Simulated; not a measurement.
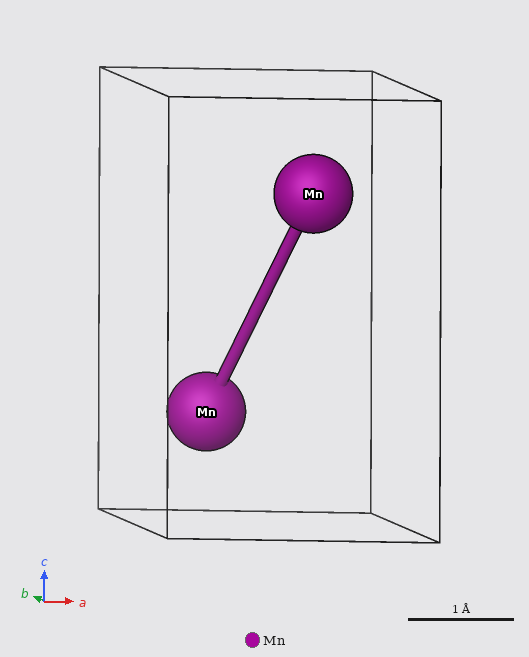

The crystal in a ball-and-stick representation, seen slightly off an axis. Thin lines show the unit cell, with boundary atoms drawn in all their periodic places. Cell: a = 2.72 Å, b = 2.69 Å, c = 4.25 Å, α = 90.79°, β = 88.63°, γ = 121.22°.

Shown is a generated cell, made by substituting some atoms of a known structure, as it stood before any relaxation. It went into a calculation with the program.

> What is this?

The element is manganese. Strictly the space group is P-1 (No. 2, within 0.01 Å). It is a distorted form of a primitive hexagonal structure, space group P6_3/mmc (No. 194) within 0.45 Å: hexagonal close-packed (Mg type). The cell holds two atoms.

The calculation used an electronic-structure code, DFT, PAW plane waves, HSE06, with a 420 eV plane-wave basis, k-points on an 8×8×4 grid, Fermi-Dirac smearing of 0.1 eV, collinear spins.

> Which atoms carry magnetic moments in this run, and how do they order?

The state reached is antiferromagnetic. Sizes: Mn 3.8 μB; net moment 0.0 μB in the run's cell of 2 atoms.

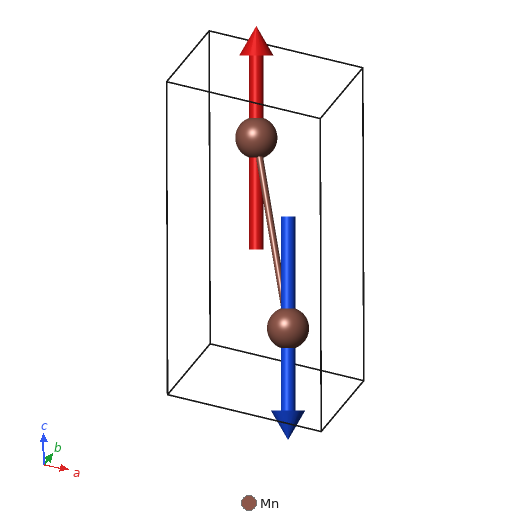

Site moments above 0.25 μB as arrows, small induced ones on non-metal atoms left out (red along the largest or up, blue against, purple across). The run's cell of 2 atoms is drawn in a reduced setting, so axes and origin can differ from the first picture.

> Is it conducting or gapped at this level?

No gap: in this calculation bands cross the Fermi level.

> Does the calculation find this structure at rest?

No. The largest force is 0.90 eV/Å, on Mn. The pressure is 25.6 GPa, so the cell would expand.

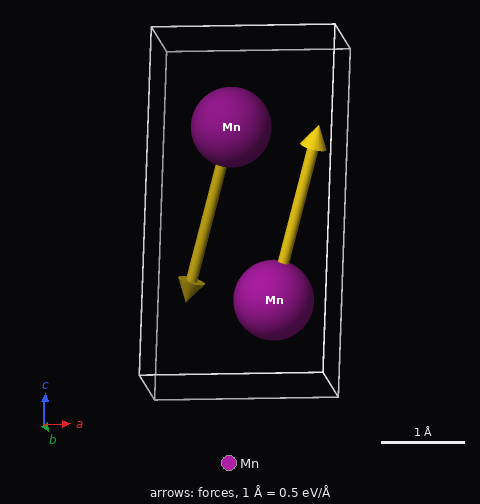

The forces as arrows. The run's cell of 2 atoms is drawn in a reduced setting, so axes and origin can differ from the first picture.

Cost: the run behind this (2 atoms in its input) took 4.5 min of wall time on 2 threads (processor not recorded). The program was a development build.
